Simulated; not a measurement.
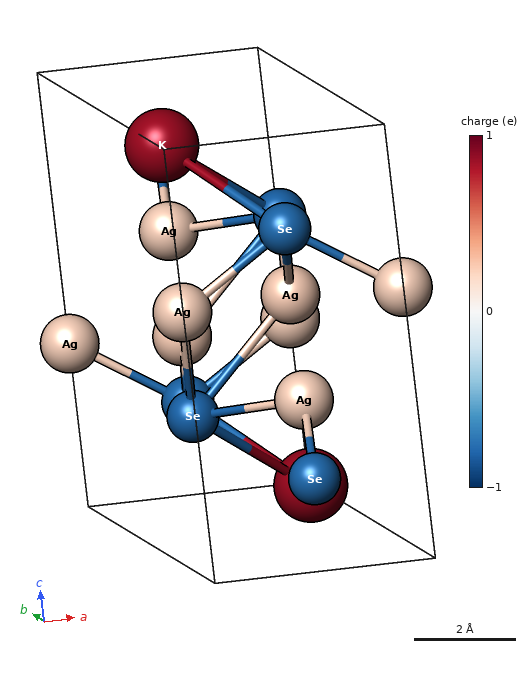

We look at a ball-and-stick model of the crystal slightly off an axis. The parallelepiped is the simulation cell. The atoms of this KAg$_{3}$Se$_{2}$ cell are coloured by their Bader charge.

Electronic-structure method: DFT, PAW plane waves, r2SCAN+U. Parameters: plane-wave cutoff 500 eV, a 6×4×3 mesh of k-points, Fermi-Dirac smearing of 0.1 eV, U_eff = 3.81 eV on Ag d, no spin polarisation.

Question: Give the charges by element.

Answer: Most positive: K; most negative: Se. Charges: about K +0.8 e; Ag +0.2 e; Se -0.8 e.

Provenance: a generated cell, made by putting these elements into a known structure type (the compound may or may not exist in this form); not relaxed. It was run through an electronic-structure code as a DFT input.

Run time: the run behind this (12 atoms in its input) took 7.9 min of wall time on one thread (processor not recorded). The program was a development build.
